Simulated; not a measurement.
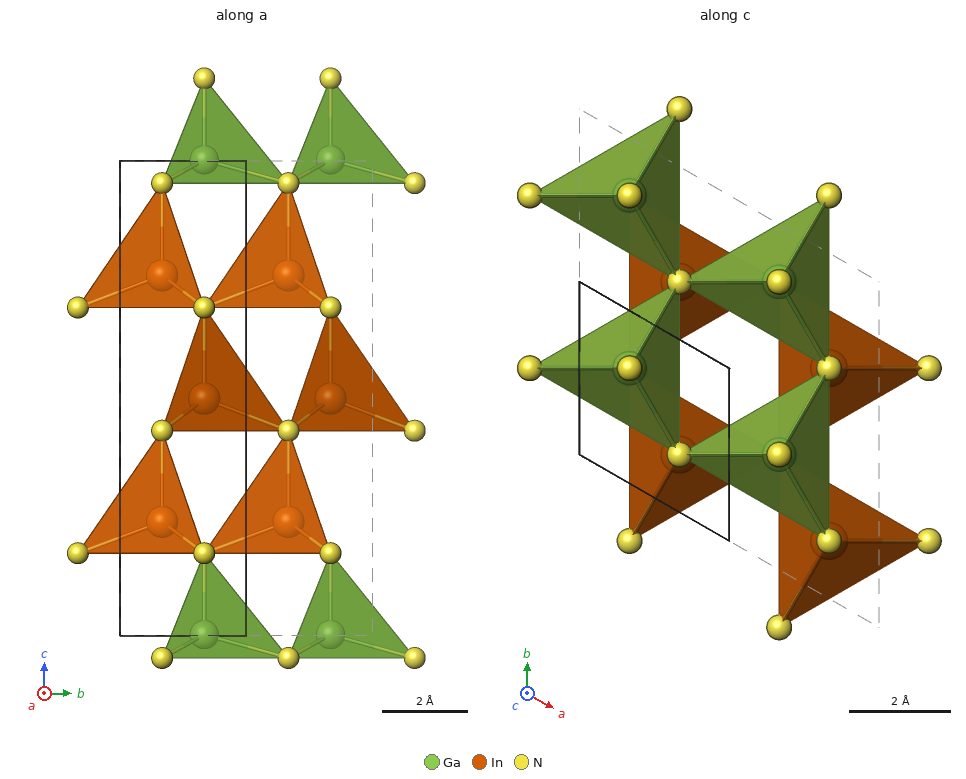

The image is a polyhedral drawing of a crystal, viewed along the a axis and along the c axis. The drawing covers 2×2×1 cells, and the solid lines enclose one conventional unit cell. Some atoms of the next cells are drawn as well.

In$_{3}$GaN$_{4}$, space group P3m1 (No. 156), a = 3.46 Å, b = 3.46 Å, c = 11.25 Å, α = 90.00°, β = 90.00°, γ = 120.00°.

Level of theory and settings: difference of finished runs, DFT, HSE06, plane waves, PAW, a plane-wave cutoff of 420 eV.

Question: How large a gap does the method give, if there is one?

Answer: A semiconductor at this level, with a gap of 0.96 eV.

The initial geometry was a structure type filled with these elements by a generator (whether the compound takes this form wasn't checked). Earlier steps of the study, as a rule a relaxation of our own, may have changed the cell and positions, so they can lie some per cent off the listed ones. It went into a calculation with the program.
